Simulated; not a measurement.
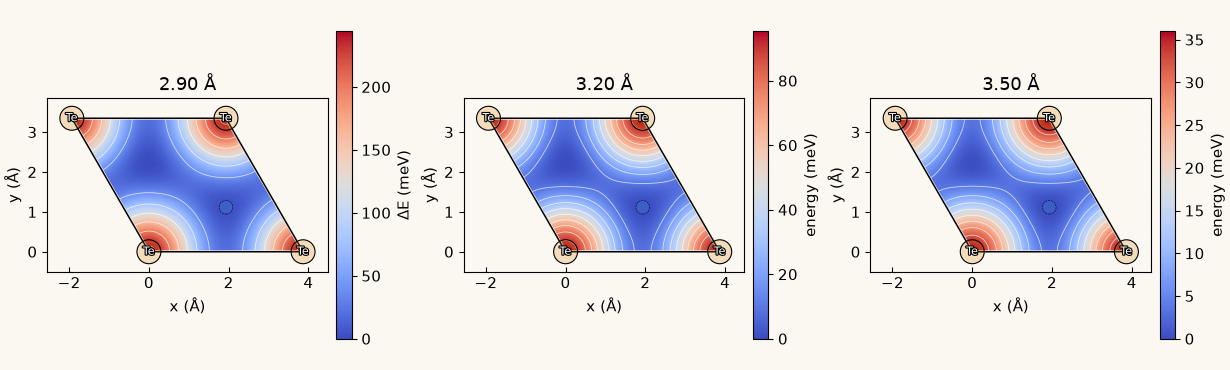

Three maps of one series, each from its own lowest grid point and on its own colour scale; the height changes from map to map. CO on a two-dimensional sheet of HfTe₂ of the 1H type (12 atoms of substrate and one adsorbate in a 2 × 2 cell). CO (O end down) is moved over the surface cell at a fixed height above a rigid substrate; the origin of the map has the adsorbate above Te5. Places are given modulo a cell vector. The map is drawn in real space over the plane of the surface. The grid has 6 × 6 points. Places are given in fractions of the 1 × 1 surface cell. Energies are in meV, from the lowest grid point. At a fixed height the lowest place need not be the adsorption site. These are results of an electronic-structure code, DFT PBE+D3(BJ), scalar-relativistic, plane waves, PAW, not measurements. Settings: cutoff 420 eV, k-mesh 6×6×1, gaussian smearing 0.05 eV, no spin polarisation.

In the figure: a smooth colour map with a few white contour lines, labelled circles for the atoms of the top layer and small ones for the second layer, the outline of one cell of the plane. Between grid points the surface is interpolated.

The span runs from the lowest to the highest grid point; passes are read from the interpolated surfaces.

| height | lowest grid point | span (meV) | easiest pass (meV) |
| --- | --- | --- | --- |
| 2.90 Å | a threefold hollow | 244 | 19 |
| 3.20 Å | a threefold hollow | 95 | 7.8 |
| 3.50 Å | a threefold hollow over a second-layer Hf atom | 36 | 3.2 |

One more map of the series was computed, for the height 3.80 Å. What do you expect for it?

A straight line of ln(span) against the height through the 3 maps has the slope −3.2 per Å (a decay length of 0.31 Å) and gives 13.9 meV at 3.80 Å. The computed span is 12.9 meV, below the fit by 7 %. The lowest grid point is a threefold hollow over a second-layer Hf atom, as for 3.50 Å. The easiest pass out of the lowest well is about 1.3 meV.

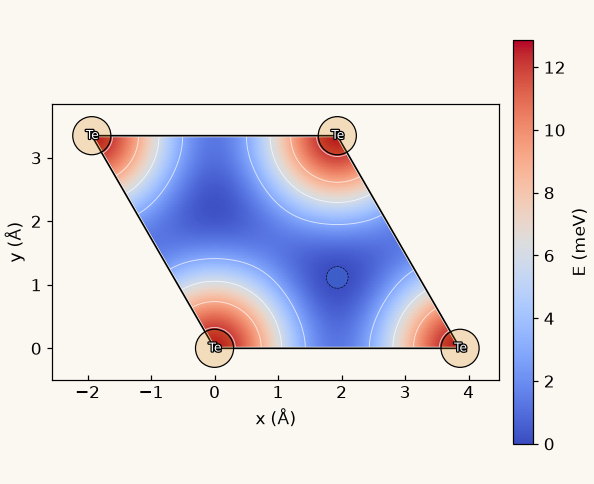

The map for 3.80 Å.

PAW datasets: the set soft_1.

Cost: 4 timed runs behind this (inputs of 14 atoms) took 25 to 28 min of wall time each, on 2 threads of Arm Neoverse V2. Launch command: `dft run input.yaml --threads 2 --pin off --max-ram 6144MiB --backend cpu --events-out ev --progress --plain --runs-dir out`. The hosts were shared with other jobs. The program was a development build.
